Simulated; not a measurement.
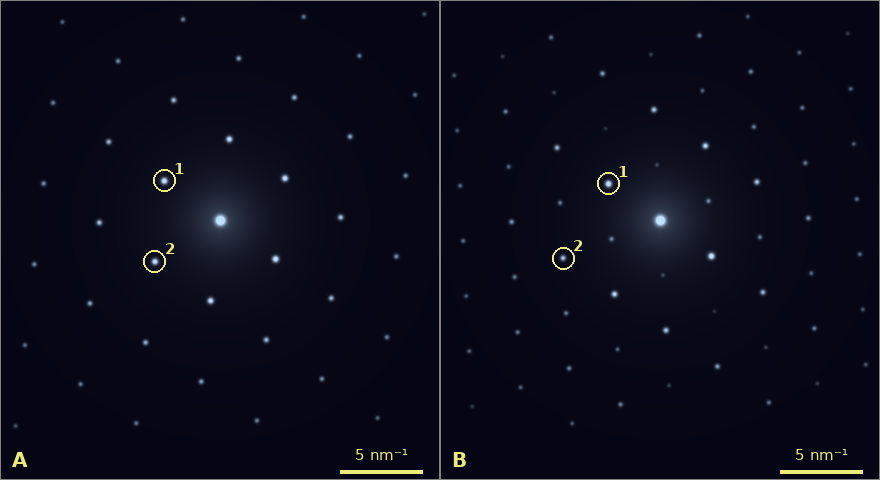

Kinematic electron diffraction patterns (200 kV, B = 0.5 Å², same scale) along [010] of the run's own cell, for the start and the end of one relaxation of W with the program, DFT, PAW plane waves, r2scan. k mesh 9×9×9. The start is a generated model structure, and the relaxation ends in the nearest stationary point of its symmetry, not necessarily the ground state. Spot 1 is -1 0 1 and spot 2 is 0 0 2 in both.

Start structure:

```
W
1.0
     1.79437    3.10794    0.00000
    -1.79437    3.10794    0.00000
    -1.79437    1.03598    3.13102
W
2
Direct
  0.23800 0.52400 0.71400
  0.76200 0.47600 0.28600
```

Q: Which pattern belongs to the start structure, and which to the relaxed one?

A: B is the start: its cell gives d(1) = 2.592 Å, d(2) = 1.566 Å and an angle of 56.5°. A is the relaxed structure, with d(1) = 2.397 Å (-7.5 %), d(2) = 2.110 Å (+34.8 %) and 67.8°.

Q: Name reflections whose intensity changes strongly on relaxation.

A: 0 0 1, 0 0 3, 1 0 2 fade out of sight; 0 0 4 goes from 2.4 to 18 % of the strongest spot; 1 0 3 goes from 5.3 to 22 % of the strongest spot; 2 0 -4 goes from 3.7 to 11 % of the strongest spot. The relaxed structure has a primitive cell 2 times smaller, so superlattice reflections of the start become extinct.

Q: What did the relaxation do to the structure and the energy?

A: The volume changed by -6.5 % to 16.33 Å³ an atom; with the mean shift removed, the atoms moved by up to 0.15 Å relative to the cell; the space group stayed R-3m (No. 166); the free energy fell by 1200 meV an atom. Relaxed cell: a = 2.990 Å, b = 2.990 Å, c = 4.559 Å, α = 70.86°, β = 90.00°, γ = 60.00°.

Cost: the run behind this (2 atoms in its input) needed 78 s on 2 threads of Arm Neoverse V1, with a peak memory of 0.44 GiB. Command: `dft run input.yaml --threads 2 --pin off --max-ram 2560MiB --backend cpu --events-out ev --progress --plain --runs-dir out`. The host was shared with other jobs. The program was a development build.
